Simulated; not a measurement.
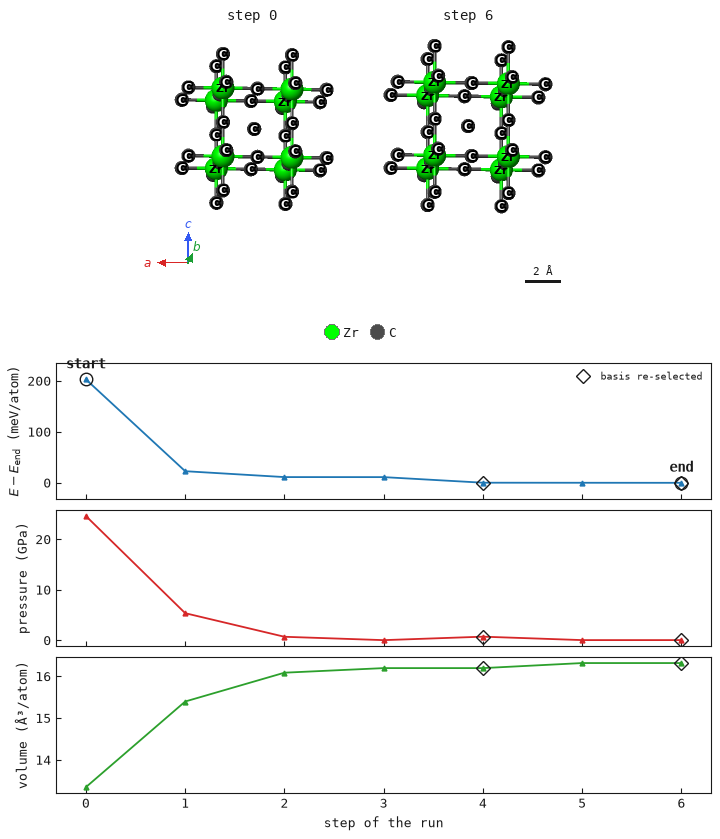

First and last geometry of a relaxation of a crystal of ZrC$_{4}$ (a generated structure, set up in Pm-3m) (coarse preliminary run), with the history of the run. A ball-and-stick model of the cell of the calculation, seen from a free direction.

Computed with DFT PBE, scalar-relativistic, plane waves, PAW.

The input:
```yaml
crystal:
  lattice:
    - [4.05641091, 0.0, 0.0]
    - [0.0, 4.05641091, 0.0]
    - [0.0, 0.0, 4.05641091]
  atoms:
    - { symbol: Zr, position: [0.0, 0.0, 0.0] }
    - { symbol: C, position: [0.5, 0.0, 0.0] }
    - { symbol: C, position: [0.0, 0.5, 0.0] }
    - { symbol: C, position: [0.0, 0.0, 0.5] }
    - { symbol: C, position: [0.5, 0.5, 0.5] }
basis:
  ecutwfc: 420
kpoints:
  mp_grid: { grid: [4, 4, 4] }
hamiltonian:
  xc: pbe
scf:
  occupations: { method: gaussian, width: 0.1 }
  lower_state_search: "off"
output:
  forces: true
  stress: true
  eigenvalues: true
relax:
  adjacent_minimum: "off"
  f_tol: 0.04
  max_steps: 70
  cell: { stress_tol: 0.4 }
```

Command:
```bash
dft run input.yaml --threads 1 --pin off --max-ram 2560MiB --backend cpu --events-out ev --progress --plain --runs-dir out
```

Question: Did the run converge, and what did it change?

Answer: It converged. The energy falls by 203 meV per atom in 4 accepted moves (6 points after the start). All forces vanish by symmetry, so only the cell relaxes. The pressure goes from 24.61 to 0.05 GPa. The SCF was repeated twice at an unchanged geometry on a basis and grid sized afresh for the cell, which shifted the energy by 11.0 meV per atom at most. No atom moves by more than 0.005 Å relative to the cell. The drawn cell changes as follows: a = b = c 4.056 → 4.337 Å (+6.9 %); the volume changes by +22.2 %. Near-neighbour distances that change, for instance: Zr1–C2 2.028 → 2.169 Å. The space group stays Pm-3m (No. 221). The run took 6.4 s on 1 thread of Arm Neoverse V2 (shared host), peak memory 0.31 GiB.

Limits of the set-up: the k-point mesh may be coarse for a cell with partly filled bands.
